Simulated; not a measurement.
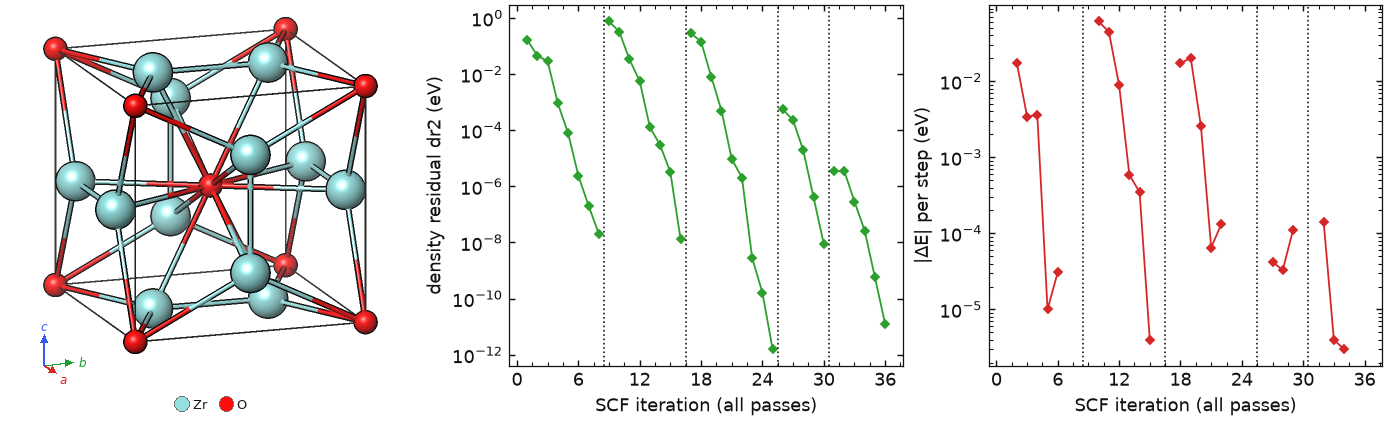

Beside the plot: the structure in its conventional cell.

The plot shows the SCF iterations of a calculation: density residual dr2, step-to-step change of the Harris–Foulkes energy. Each stretch between dotted lines is the SCF of one geometry step of a relaxation. Energy differences below 3 × 10⁻⁶ eV aren't drawn. The starting density is a sum of atomic densities corrected by a trained network. Pass 5 re-solves the same geometry on a plane-wave basis chosen afresh for the new cell.

Zr3O (8 atoms in the cell), run with an electronic-structure code.

```
crystal:
  lattice:
    - [5.2724948042, 0.0, 0.0]
    - [0.0, 5.2724948042, 0.0]
    - [0.0, 0.0, 5.2724948042]
  atoms:
    - { symbol: Zr, position: [0.0, 0.5, 0.25] }
    - { symbol: Zr, position: [0.0, 0.5, 0.75] }
    - { symbol: Zr, position: [0.25, 0.0, 0.5] }
    - { symbol: Zr, position: [0.75, 0.0, 0.5] }
    - { symbol: Zr, position: [0.5, 0.75, 0.0] }
    - { symbol: Zr, position: [0.5, 0.25, 0.0] }
    - { symbol: O, position: [0.0, 0.0, 0.0] }
    - { symbol: O, position: [0.5, 0.5, 0.5] }
basis:
  ecutwfc: 420
kpoints:
  mp_grid: { grid: [8, 8, 8] }
hamiltonian:
  xc: pbe
scf:
  occupations: { method: fixed }
  max_iter: 100
output:
  forces: true
  eigenvalues: true
  stress: true
relax:
  adjacent_minimum: "off"
  f_tol: 0.01
  max_steps: 80
  cell: { stress_tol: 0.05 }
```

Command:
```bash
dft run input.yaml --threads 1 --pin off --max-ram 2560MiB --backend cpu --events-out ev --progress --plain --runs-dir out
```

**Did the calculation converge?**

The run converged; it took 36 iterations in all. There are 5 passes, of 8, 8, 9, 5 and 6 iterations. In pass 3, the residual falls at every step. The relaxation met its thresholds.

**Is anything amiss with this input?**

The input holds an odd setting (fixed occupations whatever the gap). The SCF closed; whether the result suffers isn't judged here.

Run time: the run behind this (8 atoms in its input) took 77 s of wall time on one thread of Arm Neoverse V2, with a peak memory of 0.48 GiB. The host was shared with other jobs. The program was a development build.
